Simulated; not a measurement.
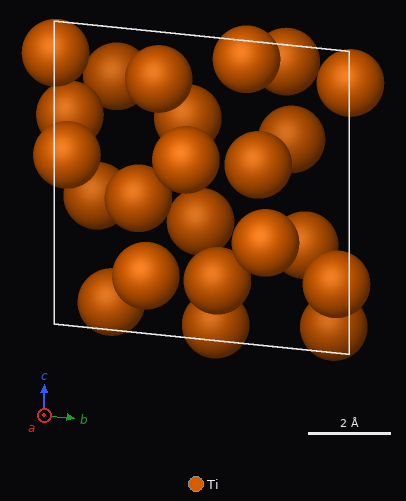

Starting frame of a dynamics run of an amorphous cell of composition Ti (22 atoms in the cell). A spheres-only model of the simulation cell, seen along the a axis.

The calculation used DFT PBE, scalar-relativistic, plane waves, PAW.

The input:
```yaml
crystal:
  lattice:
    - [7.403636, 0.024252, -0.115653]
    - [0.024252, 7.258486, -0.376421]
    - [-0.115653, -0.376421, 7.422113]
  atoms:
    - { symbol: Ti, position: [0.6974669141, 0.9570513995, 0.2269091931] }
    - { symbol: Ti, position: [0.623460166, 0.6918095059, 0.594507258] }
    - { symbol: Ti, position: [0.3298855565, 0.4530138067, 0.7249173388] }
    - { symbol: Ti, position: [0.6689934261, 0.3540842371, 0.8443928532] }
    - { symbol: Ti, position: [0.9491260895, 0.7162729882, 0.3395639511] }
    - { symbol: Ti, position: [0.124959608, 0.8045802387, 0.6898141625] }
    - { symbol: Ti, position: [0.1931985008, 0.547398103, 0.0527870643] }
    - { symbol: Ti, position: [0.9301703416, 0.4464557388, 0.5863930511] }
    - { symbol: Ti, position: [0.0932629551, 0.9478802296, 0.0849715364] }
    - { symbol: Ti, position: [0.4479525128, 0.7867695943, 0.944892227] }
    - { symbol: Ti, position: [0.2574479648, 0.4961336509, 0.3874952454] }
    - { symbol: Ti, position: [0.8538415007, 0.6519864344, 0.9391410037] }
    - { symbol: Ti, position: [0.4295460595, 0.0531987269, 0.6970209868] }
    - { symbol: Ti, position: [0.826004664, 0.0430227678, 0.5628324187] }
    - { symbol: Ti, position: [0.1652136369, 0.1456497064, 0.4380468763] }
    - { symbol: Ti, position: [0.0752608518, 0.2123128709, 0.8389750065] }
    - { symbol: Ti, position: [0.592776772, 0.5531957877, 0.1983176068] }
    - { symbol: Ti, position: [0.4002936887, 0.1938147692, 0.0920595698] }
    - { symbol: Ti, position: [0.7572438493, 0.0044731181, 0.8960740086] }
    - { symbol: Ti, position: [0.5741239888, 0.285319309, 0.4436294531] }
    - { symbol: Ti, position: [0.9017082769, 0.3105318461, 0.1906272137] }
    - { symbol: Ti, position: [0.3573759322, 0.8492515711, 0.3451940561] }
  symmetry: { detect: false }
basis:
  ecutwfc: 320
  xc_grid: 1
kpoints:
  mp_grid: { grid: [1, 1, 1], shift: [0.25, 0.25, 0.25] }
hamiltonian:
  xc: pbe
scf:
  occupations: { method: fermi_dirac, width: 0.2508 }
  lower_state_search: "off"
  convergence: { dr2_threshold: 1.0e-05 }
output:
  forces: true
  stress: true
md:
  timestep: 3.0
  n_steps: 24
  ensemble: nvt_langevin
  friction: 0.03
  temperature: 2910.0
  initial_velocities: maxwell_boltzmann
  seed: 93832
```

Command:
```bash
dft run input.yaml --threads 2 --pin off --max-ram 5120MiB --backend cpu --events-out ev --progress --plain --runs-dir out
```

### What does the trajectory do?

Over the second half the temperature averages 2265 K (spread ±526 K). The potential energy in the second half lies on average 201 meV per atom above the first frame. The mean pressure there is 4.7 GPa. Root-mean-square distances from the starting positions over the second half, with the common drift of all atoms taken out: Ti 0.34 Å. The run lasts only 72 fs, too short to tell vibration from diffusion.

Along the run:

```json
{"time (fs)": "0.0", "potential energy (meV/atom)": "0.0", "T (K)": "2778", "p (GPa)": "0.9"}
{"time (fs)": "6.0", "potential energy (meV/atom)": "7.5", "T (K)": "1939", "p (GPa)": "0.4"}
{"time (fs)": "12.0", "potential energy (meV/atom)": "24.3", "T (K)": "1756", "p (GPa)": "0.6"}
{"time (fs)": "18.0", "potential energy (meV/atom)": "48.6", "T (K)": "1987", "p (GPa)": "1.2"}
{"time (fs)": "24.0", "potential energy (meV/atom)": "80.9", "T (K)": "1973", "p (GPa)": "1.7"}
{"time (fs)": "30.0", "potential energy (meV/atom)": "121.7", "T (K)": "1990", "p (GPa)": "2.6"}
{"time (fs)": "36.0", "potential energy (meV/atom)": "158.5", "T (K)": "1661", "p (GPa)": "3.2"}
{"time (fs)": "42.0", "potential energy (meV/atom)": "192.3", "T (K)": "1545", "p (GPa)": "3.9"}
{"time (fs)": "48.0", "potential energy (meV/atom)": "206.8", "T (K)": "1959", "p (GPa)": "4.6"}
{"time (fs)": "54.0", "potential energy (meV/atom)": "205.2", "T (K)": "2535", "p (GPa)": "5.1"}
{"time (fs)": "60.0", "potential energy (meV/atom)": "207.5", "T (K)": "2409", "p (GPa)": "5.1"}
{"time (fs)": "66.0", "potential energy (meV/atom)": "208.5", "T (K)": "2744", "p (GPa)": "5.2"}
{"time (fs)": "72.0", "potential energy (meV/atom)": "218.8", "T (K)": "3060", "p (GPa)": "5.4"}
```

The paths of the atoms:

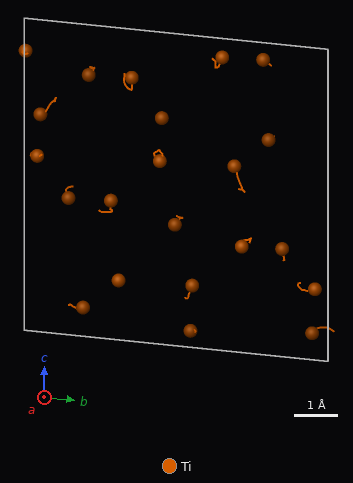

Limits of the set-up: the k-point mesh may be coarse for a cell with partly filled bands; the cutoff lies below the recommended one; the periodic images lie only 7.3 Å apart, so the values are limited by the cell's size.

Run time: the PBE dynamics run behind this (22 atoms in its input) needed 92 s of wall time on 2 threads of Arm Neoverse V1, with a peak memory of 0.56 GiB. The host was shared, so the time is rough. The program was a development build.
